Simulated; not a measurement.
TiSe (space group P6_3/mmc, No. 194): coordinates from a relaxation at fixed volume with DFT PBEsol, scalar-relativistic, plane waves, PAW; the starting structure was generated, so it need not be a known form of this composition.

```
Ti Se
1.0
     3.32859    0.00000    0.00000
    -1.66429    2.88264    0.00000
     0.00000    0.00000    6.73408
Ti Se
2 2
Direct
  0.00000 0.00000 0.00000
  0.00000 0.00000 0.50000
  0.33333 0.66667 0.25000
  0.66667 0.33333 0.75000
```

Describe the stacking along c, with columns A (0, 0), B (1/3, 2/3), C (2/3, 1/3) of the hexagonal mesh.

Ti(A) – Se(B) – Ti(A) – Se(C) (four layers in 6.73 Å).

Se layers alone: BC, the hexagonal close-packed type.

Ti: two octahedral sites (per hexagonal cell).

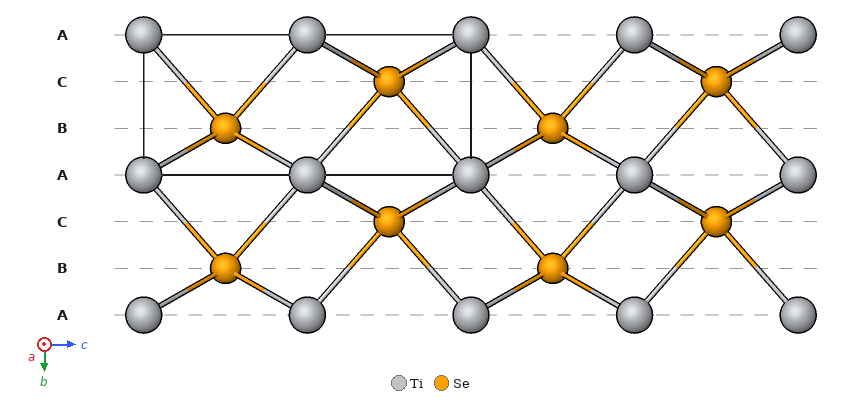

The picture looks along a close-packed row of the hexagonal mesh; c points to the right. The dashed lines mark the three columns A (0, 0), B (1/3, 2/3) and C (2/3, 1/3). The sequence starts with the first layer at or above the cell's origin.

Run time: the PBEsol fixed-volume relaxation behind this (4 atoms in its input) took 38 s on 4 threads (processor not recorded). The program was a development build.
